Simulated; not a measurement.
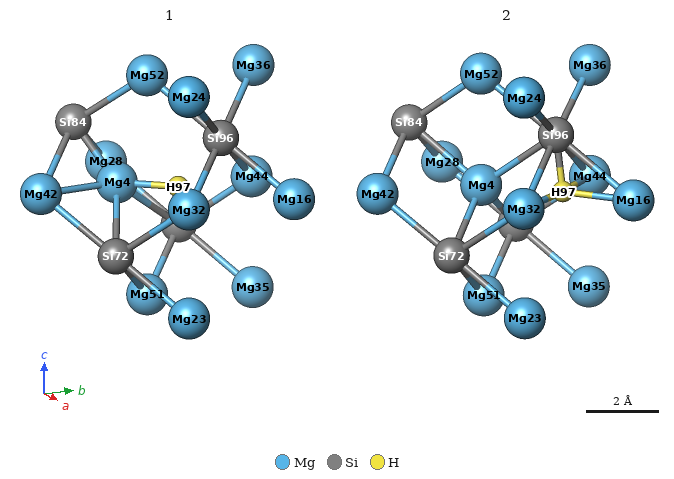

Two geometries of a defect cell of composition Mg₆₄Si₃₂H, drawn at one scale. One is the start of a relaxation, the other its converged end. Style: ball-and-stick. Shown: the atoms within 4.2 Å of the atom that moves most (axes of the cell of the calculation (origin shifted)), slightly off an axis.

The calculation used DFT, PBEsol, PAW, plane waves. Set-up: plane-wave cutoff 420 eV; k-point mesh 1 × 1 × 1; mesh shifted by (0.25, 0.25, 0.25); collinear spin; atoms relaxed in a fixed cell; force threshold 0.03 eV/Å; at most 80 steps.

### Which one is relaxed?

Structure 2 is the relaxed one. The H atom moves most: 1.45 Å along [1 1 0]. Largest moves by element: H 1.45 Å, Mg 0.83 Å, Si 0.10 Å. The cell stays as it was. Some distances before and after: H–Mg 3.536 → 2.156 Å, Mg–Si 3.531 → 2.810 Å, Mg–Si 2.089 → 2.712 Å, H–Mg 1.870 → 2.489 Å. New near contacts form, among them: H–Si (1.99 → 1.62 Å), Mg–Si (3.53 → 2.81 Å). Near contacts open, among them: H–Mg (1.87 → 2.49 Å). Bond angles that change, for instance: Si–Mg–Si 128.8° → 111.0°, Si–Mg–Si 101.1° → 110.1°. The energy falls by 2.685 eV per cell of the calculation in 11 geometry steps. The largest force component goes from 4.4 to 0.016 eV/Å.

Run time: the run behind this (97 atoms in its input, 3 SCF iterations) took 14 s (wall time) on one NVIDIA GB200 GPU, with 8 threads of Arm Neoverse V2. The command was `dft run in.yaml --threads 8 --pin off --max-ram 118750MiB --runs-dir r --events-out ev --progress --plain --backend cuda --devices 0, --max-vram 170GiB`. The host was shared, so the time is rough. The program was a development build.
